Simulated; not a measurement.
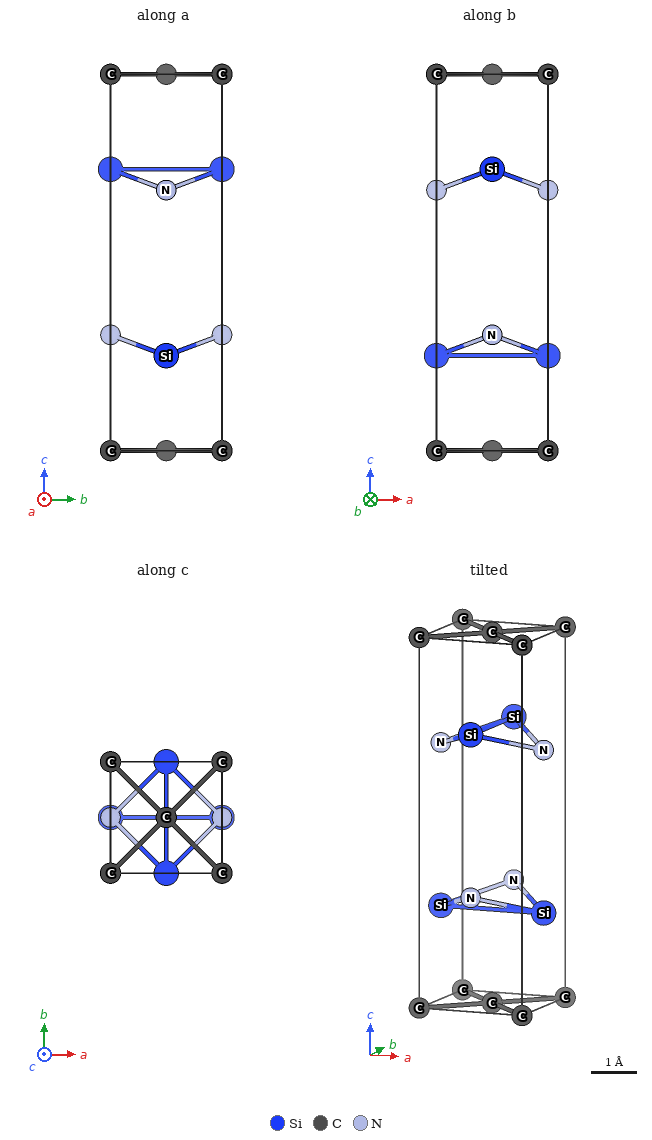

This ball-and-stick model is shown along the a axis, along the b axis, along the c axis and slightly off an axis. The wireframe shows the conventional unit cell.

Lattice parameters: a = 2.5149 Å, b = 2.5149 Å, c = 8.4905 Å, α = 90.000°, β = 90.000°, γ = 90.000°.

Set out the cell and atoms as a CIF in P1 with every atom of the cell, with free fractional coordinates to two decimals.

```cif
data_structure
_symmetry_space_group_name_H-M 'P 1'
_symmetry_Int_Tables_number 1
_cell_length_a 2.5149
_cell_length_b 2.5149
_cell_length_c 8.4905
_cell_angle_alpha 90.000
_cell_angle_beta 90.000
_cell_angle_gamma 90.000
_cell_volume 53.70
loop_
_atom_site_label
_atom_site_type_symbol
_atom_site_fract_x
_atom_site_fract_y
_atom_site_fract_z
_atom_site_occupancy
Si1 Si 0.50 0.00 0.75 1
Si2 Si 0.00 0.50 0.25 1
C1 C 0.00 0.00 0.00 1
C2 C 0.50 0.50 0.00 1
N1 N 0.50 0.00 0.31 1
N2 N 0.00 0.50 0.69 1
```

Origin of the cell: a structure type filled with these elements by a generator (whether the compound takes this form wasn't checked). This is the structure after a relaxation with DFT PBE, scalar-relativistic, plane waves, PAW.

The PBE cell relaxation behind this (6 atoms in its input) took 2 min of wall time on one thread of Arm Neoverse V2, with a peak memory of 0.41 GiB. Launch command: `dft run input.yaml --threads 1 --pin off --max-ram 2560MiB --backend cpu --events-out ev --progress --plain --runs-dir out`. The host was shared with other jobs. The program was a development build.
